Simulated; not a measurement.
# Phonon calculation, with input and output: EuO (part 2 of 3)

Continued. System: EuO (Pm-3m, 2 atoms in the cell). Method: DFT PBEsol, scalar-relativistic, plane waves, PAW, spin-polarised; cutoff 420 eV, 12×12×12 k-mesh, Gaussian smearing of 0.15 eV, collinear spins. The structure was built on a prototype by a generator; it need not be a known phase. It belongs to a series of runs on one base structure; here: phonons by finite displacements.

Geometry of the input (Å; fractional positions):
```
3.0287  0.0000  0.0000
0.0000  3.0287  0.0000
0.0000  0.0000  3.0287
Eu 0.0000  0.0000  0.0000
O  0.5000  0.5000  0.5000
```

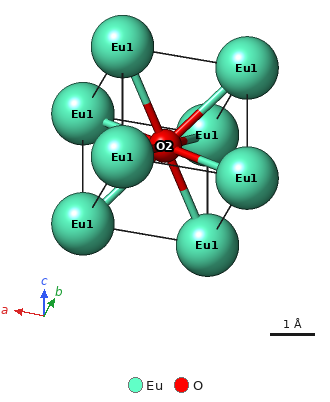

**Figure 1.** The input geometry (ball-and-stick view of the cell of the calculation, seen at an oblique angle; atoms are numbered from 1 in the order of the input). An atom can appear more than once, as a periodic image.

What the program printed, continued:
```
SCF iter   1: F=—  HF=-73821.162749 eV  |F-HF|=—  |Δ(HF+E_count)|=         —  Δρ=4.35e-5 (↑4.35e-5 ↓4.35e-5)  dr2=3.19e-5  dr2_m=1.48e-7  M=55.882 μB ∫|m|=56.876 μB  β_m=0.30  ethr=1.59e-8  ⟨swp⟩=2.5  Hψ=49582  notcnv=0  defer=108
spin=Collinear: Kerker preconditioning applied to the charge; magnetization (m = ρ↑ − ρ↓) channel mixes plain (no charge-response kernel on spin).
SCF iter   2: F=—  HF=-73821.162746 eV  |F-HF|=—  |Δ(HF+E_count)|=   2.68e-6  Δρ=3.52e-5 (↑3.42e-5 ↓3.52e-5)  dr2=2.17e-5  dr2_m=5.73e-8  M=55.882 μB ∫|m|=56.876 μB  β_m=0.65  ethr=1.59e-8  ⟨swp⟩=1.0  Hψ=13184  notcnv=0  defer=108
SCF iter   3: F=—  HF=-73821.162739 eV  |F-HF|=—  |Δ(HF+E_count)|=   6.59e-6  Δρ=1.27e-4 (↑1.27e-4 ↓5.91e-6)  dr2=4.30e-5  dr2_m=8.19e-6  M=55.882 μB ∫|m|=56.876 μB  β_m=0.39  ethr=1.18e-8  ⟨swp⟩=2.0  Hψ=18380  notcnv=0  defer=108  recentre
SCF iter   4: F=—  HF=-73821.162737 eV  |F-HF|=—  |Δ(HF+E_count)|=   2.07e-6  Δρ=9.89e-6 (↑9.89e-6 ↓7.18e-6)  dr2=3.32e-7  dr2_m=3.95e-8  M=55.882 μB ∫|m|=56.876 μB  β_m=0.68  ethr=1.18e-8  ⟨swp⟩=1.1  Hψ=13274  notcnv=0  defer=108
SCF iter   5: F=—  HF=-73821.162618 eV  |F-HF|=—  |Δ(HF+E_count)|=   1.19e-4  Δρ=4.69e-6 (↑4.69e-6 ↓3.34e-6)  dr2=9.76e-8  dr2_m=7.68e-9  M=55.882 μB ∫|m|=56.876 μB  β_m=0.84  ethr=1.81e-10  ⟨swp⟩=2.4  Hψ=21341  notcnv=0  defer=108
SCF iter   6: F=—  HF=-73821.162618 eV  |F-HF|=—  |Δ(HF+E_count)|=   2.03e-7  Δρ=4.24e-5 (↑4.24e-5 ↓8.77e-7)  dr2=4.27e-6  dr2_m=9.21e-7  M=55.882 μB ∫|m|=56.876 μB  β_m=0.47  ethr=5.31e-11  ⟨swp⟩=2.0  Hψ=22134  notcnv=0  defer=108  recentre
SCF iter   7: F=—  HF=-73821.162618 eV  |F-HF|=—  |Δ(HF+E_count)|=   1.95e-7  Δρ=1.98e-6 (↑1.98e-6 ↓8.87e-7)  dr2=1.10e-8  dr2_m=1.99e-9  M=55.882 μB ∫|m|=56.876 μB  β_m=0.73  ethr=5.31e-11  ⟨swp⟩=2.3  Hψ=21997  notcnv=0  defer=108
SCF iter   8: F=—  HF=-73821.162618 eV  |F-HF|=—  |Δ(HF+E_count)|=   3.73e-9  Δρ=3.15e-6 (↑3.15e-6 ↓3.62e-7)  dr2=2.24e-8  dr2_m=4.87e-9  M=55.882 μB ∫|m|=56.876 μB  β_m=0.57  ethr=5.95e-12  ⟨swp⟩=2.3  Hψ=20970  notcnv=0  defer=108  recentre
SCF iter   9: F=—  HF=-73821.162618 eV  |F-HF|=—  |Δ(HF+E_count)|=   1.64e-9  Δρ=1.39e-6 (↑1.39e-6 ↓1.90e-7)  dr2=5.45e-9  dr2_m=8.72e-10  M=55.882 μB ∫|m|=56.876 μB  β_m=0.51  ethr=5.95e-12  ⟨swp⟩=1.5  Hψ=16111  notcnv=0  defer=108
SCF iter  10: F=—  HF=-73821.162618 eV  |F-HF|=—  |Δ(HF+E_count)|=  2.62e-10  Δρ=1.58e-7 (↑1.58e-7 ↓1.10e-7)  dr2=7.20e-11  dr2_m=1.77e-11  M=55.882 μB ∫|m|=56.876 μB  β_m=0.70  ethr=2.96e-12  ⟨swp⟩=1.0  Hψ=13193  notcnv=0  defer=108
SCF iter  11: F=—  HF=-73821.162618 eV  |F-HF|=—  |Δ(HF+E_count)|=  2.91e-11  Δρ=1.93e-7 (↑1.93e-7 ↓5.47e-8)  dr2=9.07e-11  dr2_m=2.10e-11  M=55.882 μB ∫|m|=56.876 μB  β_m=0.70  ethr=1.00e-12  ⟨swp⟩=1.0  Hψ=13188  notcnv=0  defer=108
SCF iter  12: F=—  HF=-73821.162618 eV  |F-HF|=—  |Δ(HF+E_count)|=    0.00e0  Δρ=1.88e-7 (↑1.88e-7 ↓2.50e-8)  dr2=1.15e-10  dr2_m=1.68e-11  M=55.882 μB ∫|m|=56.876 μB  β_m=0.72  ethr=1.00e-12  ⟨swp⟩=1.0  Hψ=13185  notcnv=0  defer=108
SCF iter  13: F=—  HF=-73821.162618 eV  |F-HF|=—  |Δ(HF+E_count)|=  2.91e-11  Δρ=7.90e-8 (↑7.90e-8 ↓1.24e-8)  dr2=1.34e-11  dr2_m=3.32e-12  M=55.882 μB ∫|m|=56.876 μB  β_m=0.86  ethr=1.00e-12  ⟨swp⟩=1.0  Hψ=13184  notcnv=0  defer=108
SCF iter  14: F=—  HF=-73821.162618 eV  |F-HF|=—  |Δ(HF+E_count)|=  2.91e-11  Δρ=5.29e-8 (↑5.29e-8 ↓6.33e-9)  dr2=7.11e-12  dr2_m=1.41e-12  M=55.882 μB ∫|m|=56.876 μB  β_m=0.59  ethr=1.00e-12  ⟨swp⟩=5.9  Hψ=56620  notcnv=0
SCF iter  15: F=—  HF=-73821.162618 eV  |F-HF|=—  |Δ(HF+E_count)|=    0.00e0  Δρ=6.89e-8 (↑6.89e-8 ↓4.67e-9)  dr2=1.16e-11  dr2_m=2.42e-12  M=55.882 μB ∫|m|=56.876 μB  β_m=0.39  ethr=1.00e-12  ⟨swp⟩=4.6  Hψ=47116  notcnv=0
SCF iter  16: F=-73821.162618 eV  HF=-73821.162618 eV  |F-HF|=1.46e-11  |Δ(HF+E_count)|=  1.46e-11  Δρ=2.20e-8 (↑2.20e-8 ↓2.25e-9)  dr2=1.18e-12  dr2_m=2.46e-13  M=55.882 μB ∫|m|=56.876 μB  ethr=1.00e-12  ⟨swp⟩=3.5  Hψ=49622  notcnv=0
SCF 5 converged in 16 iterations: F = -73821.162618 eV  dr2 = 1.18e-12
  greatest PAW one-centre occupation: 1.000 electrons in one spin orbital (limit 2), on the Eu atom at site 12 (counted from 0), in its partial waves of l = 0
SCF converged after 2 iterations
Magnetization: 55.8821 μB (119.9411 up, 64.0589 down)
Absolute magnetization: 56.8764 μB (∫|ρ↑−ρ↓|, with the PAW one-centre terms)
Spin contamination: 0.0931 ħ² per cell (⟨S²⟩ above its minimum at these occupations)
Per-site moments (μB) at R_I (Å): [(6.6811948431288695, 1.0819721765381738), (-0.043193387908279354, 1.0819721765381738), (6.681194843128869, 1.0819721765381738), (-0.04319338790827933, 1.0819721765381738), (6.6811948431288695, 1.0819721765381738), (-0.04319338790827949, 1.0819721765381738), (6.68119484312887, 1.0819721765381738), (-0.04319338790827949, 1.0819721765381738), (6.68119484312887, 1.0819721765381738), (-0.04319338790827925, 1.0819721765381738), (6.68119484312887, 1.0819721765381738), (-0.04319338790827924, 1.0819721765381738), (6.681194843128871, 1.0819721765381738), (-0.04319338790827946, 1.0819721765381738), (6.681194843128872, 1.0819721765381738), (-0.04319338790827943, 1.0819721765381738)]
Free energy (F): -73821.162631 eV
Harris-Foulkes:  -73821.162631 eV  (|F-HF|=1.46e-11)
Internal energy: -73821.033508 eV  (E = F + TS)
E sigma→0 (E₀):  -73821.098069 eV
Entropy (-TS):   -0.129123 eV (-8.070 meV/atom)
Fermi energy:    17.207351 eV
--- Per-component energies (eV) ---
  E_band       = 1067.268637
  E_kinetic    = 4274.955657
  E_local      = -13256.360178  (includes V_loc(G=0)·N_el)
  E_nonlocal   = 4135.227315
  E_hartree    = 5180.121475
  E_xc         = -2027.830991
  E_vxc        = -2416.620472  (∫ρ·V_xc dr)
  E_paw        = -51484.676293  (= ΣΔE_a)
  E_vpaw       = -2030.195688  (= ΣTr[D̂ρ^β])
  E_aug_tail   = 0.018972  (compensation charges beyond the density's cutoff)
  E_ewald      = -20647.466417
  E_core_change = 4.976952  (= ΣΔE_core)
  E_smearing   = -0.129123  (= −TS)
  E_closure    = 0.000000  (closes the sum)
  Σ components = -73821.162631   (vs F -73821.162631, Δ=0.00e0)
--- Forces (eV/Å), atoms counted from 1 ---
  atom   1  Eu     0.00000000    -0.00000000     0.00000000
  atom   2  O      0.00000000     0.00000000     0.00000000
  atom   3  Eu     0.00000000    -0.00000000     0.00000000
  atom   4  O     -0.00000000     0.00000000    -0.00000000
  atom   5  Eu     0.00000000    -0.00000000    -0.00000000
  atom   6  O      0.00000000     0.00000000     0.00000000
  atom   7  Eu     0.00000000     0.00000000     0.00000000
  atom   8  O     -0.00000000     0.00000000    -0.00000000
  atom   9  Eu     0.00000000     0.00000000     0.00000000
  atom  10  O      0.00000000     0.00000000     0.00000000
  atom  11  Eu     0.00000000     0.00000000     0.00000000
  atom  12  O      0.00000000     0.00000000     0.00000000
  atom  13  Eu     0.00000000     0.00000000    -0.00000000
  atom  14  O      0.00000000    -0.00000000    -0.00000000
  atom  15  Eu     0.00000000     0.00000000     0.00000000
  atom  16  O      0.00000000    -0.00000000     0.00000000
  max |Σ_I F_I| component: 5.64e-28 eV/Å
--- Band table (eV; the first three rows and the last of 40) ---
  k-point 0 ↑: bands = ["-24.6465", "-24.4106", "-24.4106", "-24.4106", "-24.1905", "-24.1905", "-24.1905", "-23.9806", "-5.2972", "-5.2972", "-5.2972", "-4.2528", "-4.2528", "-4.2528", "-4.2528", "-4.2528", "-4.2528", "-3.8594", "-3.8594", "-3.8594", "-2.4504", "-2.4504", "-2.4504", "-2.1908", "-2.1908", "-2.1908", "-2.1908", "-2.1908", "-2.1908", "-1.9861", "-1.9861", "-1.9861", "-1.6035", "-1.1975", "-1.1975", "-1.1975", "-0.7295", "0.0954", "0.0954", "0.0954", "10.6344", "10.6344", "10.6344", "10.7380", "10.7380", "10.7380", "12.8615", "12.8615", "12.8615", "12.8615", "12.8615", "12.8615", "13.3433", "13.3433", "13.3433", "13.3433", "13.3433", "13.3433", "13.8528", "13.8528", "13.8528", "13.9905", "13.9905", "13.9905", "15.7239", "15.7239", "16.2881", "16.2881", "16.2881", "16.4489", "16.4489", "16.4489", "16.5871", "16.5871", "16.5871", "16.5871", "16.5871", "16.5871", "16.5907", "16.5907", "16.5907", "16.6485", "16.6485", "16.6485", "16.6720", "16.6720", "16.6720", "16.6720", "16.6720", "16.6720", "16.8300", "16.8300", "16.8300", "16.8300", "16.8300", "16.8300", "16.8428", "16.8429", "16.8429", "16.8429", "16.8956", "16.8956", "16.8956", "16.8957", "16.8957", "16.8957", "16.9307", "16.9482", "16.9482", "16.9482", "16.9974", "16.9974", "16.9974", "16.9974", "16.9974", "16.9974", "17.0302", "17.0302", "17.0302", "17.1297", "17.1297", "17.1297", "17.2933", "17.2933", "17.2933", "17.4194", "17.4194", "17.4194", "18.2337", "18.2337", "18.2337", "18.9208", "21.2931", "21.2931", "21.2931", "21.2931", "21.2931", "21.2931", "21.4270", "21.4270", "21.4270", "22.5743", "22.5743", "22.5743", "23.4989"]
  k-point 1 ↑: bands = ["-24.6313", "-24.4269", "-24.3963", "-24.3963", "-24.2056", "-24.2056", "-24.1768", "-23.9950", "-5.2438", "-5.2438", "-5.1674", "-4.3500", "-4.3500", "-4.2279", "-4.2279", "-4.1333", "-4.1333", "-3.8873", "-3.8873", "-3.7483", "-2.8546", "-2.4336", "-2.4336", "-2.3535", "-2.3535", "-2.2088", "-2.2088", "-2.1774", "-2.1774", "-2.1297", "-2.0002", "-2.0002", "-1.2927", "-1.1687", "-1.0818", "-1.0818", "-0.7637", "0.0275", "0.0275", "0.0276", "10.7650", "10.7650", "10.7945", "10.8993", "10.8993", "10.9017", "12.6866", "12.6866", "12.7191", "12.7191", "12.8590", "12.8590", "13.2710", "13.2710", "13.3760", "13.3760", "13.3917", "13.3917", "13.5234", "13.6436", "13.8171", "13.8171", "13.9525", "13.9525", "15.7680", "15.9527", "16.2650", "16.3422", "16.3422", "16.4483", "16.4544", "16.4544", "16.5633", "16.5633", "16.5694", "16.5694", "16.5909", "16.5909", "16.5966", "16.5986", "16.5986", "16.6008", "16.6008", "16.6447", "16.6447", "16.6554", "16.6707", "16.6707", "16.6862", "16.6862", "16.7961", "16.7961", "16.8165", "16.8165", "16.8328", "16.8328", "16.8487", "16.8489", "16.8503", "16.8575", "16.8575", "16.8615", "16.8615", "16.8751", "16.8899", "16.8899", "16.8991", "16.9246", "16.9285", "16.9285", "16.9447", "16.9977", "16.9977", "16.9979", "16.9979", "17.0203", "17.0203", "17.1135", "17.1135", "17.1277", "17.2450", "17.2450", "17.2725", "17.2725", "17.2735", "17.5663", "17.5663", "17.9928", "18.4917", "18.4917", "18.7698", "19.2976", "21.1545", "21.4002", "21.4002", "21.4524", "21.4524", "21.4888", "21.4888", "21.5023", "21.5023", "22.3577", "22.5002", "22.5002", "22.7344"]
  k-point 2 ↑: bands = ["-24.5890", "-24.4711", "-24.3568", "-24.3568", "-24.2468", "-24.2468", "-24.1391", "-24.0342", "-5.0900", "-5.0900", "-4.7944", "-4.5850", "-4.5850", "-4.1589", "-4.1589", "-3.9624", "-3.9624", "-3.7961", "-3.7961", "-3.5424", "-3.4361", "-2.7752", "-2.7752", "-2.5058", "-2.3873", "-2.3873", "-2.2575", "-2.2575", "-2.1406", "-2.1406", "-2.0383", "-2.0383", "-1.0883", "-0.8548", "-0.8464", "-0.7973", "-0.7973", "-0.1676", "-0.1676", "-0.1656", "11.1319", "11.1319", "11.2536", "11.3138", "11.3138", "11.3672", "12.2334", "12.2334", "12.3431", "12.3431", "12.7741", "12.8766", "12.8766", "12.8878", "13.1090", "13.1090", "13.4657", "13.4657", "13.5199", "13.5199", "13.7207", "13.7207", "13.8448", "13.8448", "15.8885", "16.1865", "16.2796", "16.4415", "16.4671", "16.4671", "16.4714", "16.4714", "16.5271", "16.5271", "16.5325", "16.5325", "16.5356", "16.5356", "16.6021", "16.6021", "16.6179", "16.6196", "16.6196", "16.6338", "16.6338", "16.6633", "16.6633", "16.6758", "16.7158", "16.7158", "16.7278", "16.7278", "16.7509", "16.7673", "16.8116", "16.8116", "16.8386", "16.8386", "16.8420", "16.8420", "16.8643", "16.8684", "16.8685", "16.8685", "16.8753", "16.8753", "16.9081", "16.9086", "16.9180", "16.9180", "16.9349", "16.9793", "16.9996", "16.9996", "17.0054", "17.0054", "17.0085", "17.0085", "17.0741", "17.0741", "17.1322", "17.1322", "17.7170", "17.7170", "17.8389", "17.8389", "17.9327", "19.1905", "19.1905", "19.2973", "19.7822", "20.2228", "20.3518", "21.4440", "21.4440", "21.6694", "21.6694", "21.7462", "21.8160", "21.8160", "21.8724", "21.8724", "22.0980", "22.0980", "22.2939"]
  k-point 19 ↓: bands = ["-21.2471", "-21.2471", "-21.2471", "-21.2471", "-21.2471", "-21.2471", "-21.2471", "-21.2471", "-2.5639", "-2.5639", "-2.5639", "-2.5639", "-2.5639", "-2.5639", "-2.5639", "-2.5639", "-0.9625", "-0.9625", "-0.9625", "-0.9625", "-0.9625", "-0.9625", "-0.9625", "-0.9625", "-0.9625", "-0.9625", "-0.9625", "-0.9625", "-0.9625", "-0.9625", "-0.9625", "-0.9625", "0.5211", "0.5211", "0.5211", "0.5211", "0.5211", "0.5211", "0.5211", "0.5211", "12.7124", "12.7124", "12.7124", "12.7124", "12.7124", "12.7124", "12.7124", "12.7124", "12.7124", "12.7124", "12.7124", "12.7124", "12.7124", "12.7124", "12.7124", "12.7124", "13.0975", "13.0975", "13.0975", "13.0975", "13.0975", "13.0975", "13.0975", "13.0975", "20.5244", "20.5244", "20.5244", "20.5244", "20.5244", "20.5244", "20.5244", "20.5244", "20.5244", "20.5244", "20.5244", "20.5244", "20.5244", "20.5244", "20.5244", "20.5244", "20.8898", "20.8898", "20.8898", "20.8898", "20.8898", "20.8898", "20.8898", "20.8898", "21.1948", "21.1948", "21.1948", "21.1948", "21.1948", "21.1948", "21.1948", "21.1948", "21.1948", "21.1948", "21.1948", "21.1948", "21.1948", "21.1948", "21.1948", "21.1948", "21.4499", "21.4499", "21.4499", "21.4499", "21.4499", "21.4499", "21.4499", "21.4499", "21.5486", "21.5486", "21.5486", "21.5486", "21.5486", "21.5486", "21.5486", "21.5486", "22.5197", "22.5197", "22.5197", "22.5197", "22.5197", "22.5197", "22.5197", "22.5197", "22.7814", "22.7814", "22.7814", "22.7814", "22.7814", "22.7814", "22.7814", "22.7814", "22.7814", "22.7814", "22.7814", "22.7814", "22.7814", "22.7814", "22.7814", "22.7814", "23.9474"]
--- Phonons: 2 displaced members + reference (amplitude 0.0025 Å, Σ member SCF iterations 32) ---
  symmetry images taken by strict's conditions (phonons.symmetry_images: auto; settled by no image being taken that strict refuses)
  ASR residual: 2.504e-4 → 0.000e0 eV/Å²; symmetrization residual: 3.733e-5 eV/Å²
  largest component of a force at the reference: 8.2e-29 eV/Å
  ASR residual per site (eV/Å²): 2.50e-4 1.66e-4
  Γ frequencies (cm⁻¹): 0.00 0.00 0.00 119.08 119.08 119.08
  density of states and harmonic sums: on the 20×20×20 q-mesh, interpolated from the force constants of a 2×2×2 supercell (no non-analytic term)
  largest difference from the sums on the solved wave vectors: F 1.95e-1 eV, S 2.82e-4 and C_V 8.73e-5 eV/K
  zero-point energy: 0.064948 eV/cell   skipped modes (ω ≤ 0): 152, of them read as no rigid motion or as one in doubt: 149 (4.871e-1 modes/cell left out, lowest -69.33 cm⁻¹)   left out of the sums: 8.13e-2 of the cell's modes: C_V's classical limit lies that fraction below 3 k_B per atom; for a crystal, a wire or a layer, F and S can be off by more, and a phonons.interpolated_qmesh denser along its periods is the remedy for the sampling
```

Time and hardware: the PBEsol phonon run behind this took 4.1 min of wall time on 4 threads of Arm Neoverse V2, with a peak memory of 2.9 GiB. Launch command: `dft run input.yaml --threads 4 --pin off --max-ram 8192MiB --backend cpu --events-out ev --progress --plain --runs-dir out`. The host was shared, and the program was a development build.
